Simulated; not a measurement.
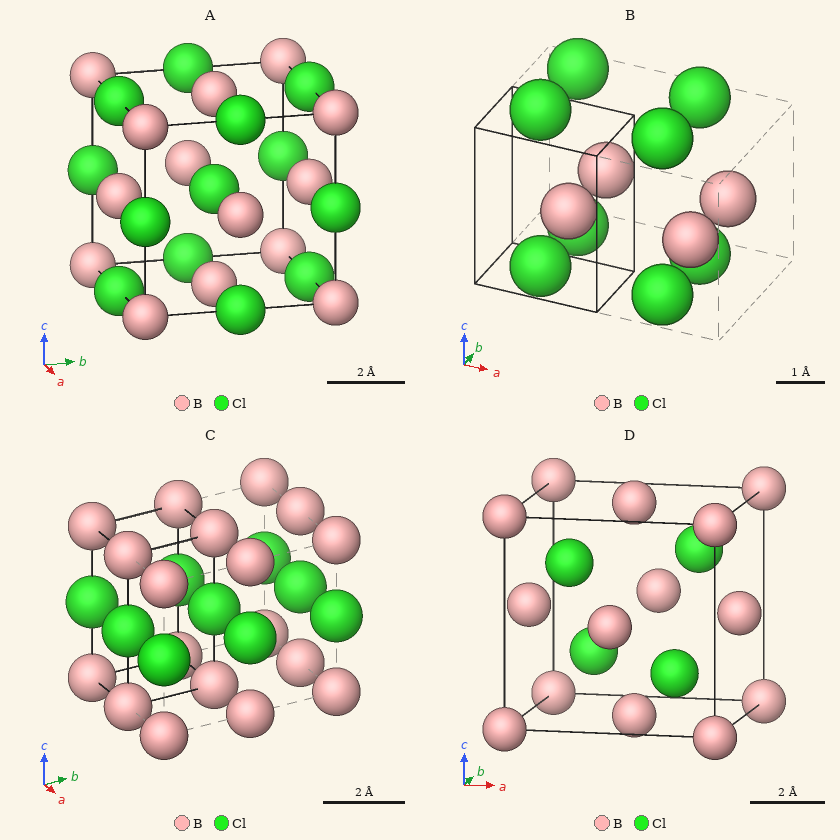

Four structures of BCl, each relaxed to rest (conventional cells in solid outline, small ones repeated, each panel with its own scale). Method: DFT PBE, scalar-relativistic, plane waves, PAW, without spin polarisation.

**Give the type and space group of each panel.**

A: rock salt (NaCl type), Fm-3m; B: tungsten carbide (WC) type, P-6m2; C: 2 atoms a cell on a primitive hexagonal lattice, P6/mmm; D: zinc blende (sphalerite type), F-43m.

**Which of these is lowest in energy, and how far above it do the others lie?**

C, then A (+113 meV/atom), D (+194 meV/atom) and B (+214 meV/atom), energies at zero smearing.

**Collect the results in a table.**

| panel | structure | E − E(lowest) (meV/atom) | volume (Å³/atom) | gap (eV) |
| --- | --- | --- | --- | --- |
| C | P6/mmm | 0 | 16.2 | metal |
| A | Fm-3m | 113 | 17.2 | 0.03 |
| D | F-43m | 194 | 25.1 | 1.22 |
| B | P-6m2 | 214 | 18.3 | metal |

Some of these may be structure types tried for this composition rather than known phases, and the most stable form need not be among them. Gaps are taken on the k-mesh, the band path or extra points of each run.

Wall time of the runs with 2 atoms in the input: PBE single point, 15 s; PBE cell relaxation (3 runs), 6.2 to 51 s each. They ran on one thread of Intel Xeon at 2.7 GHz. Each time covers all that its run computed. The hosts were shared, and the program was a development build.
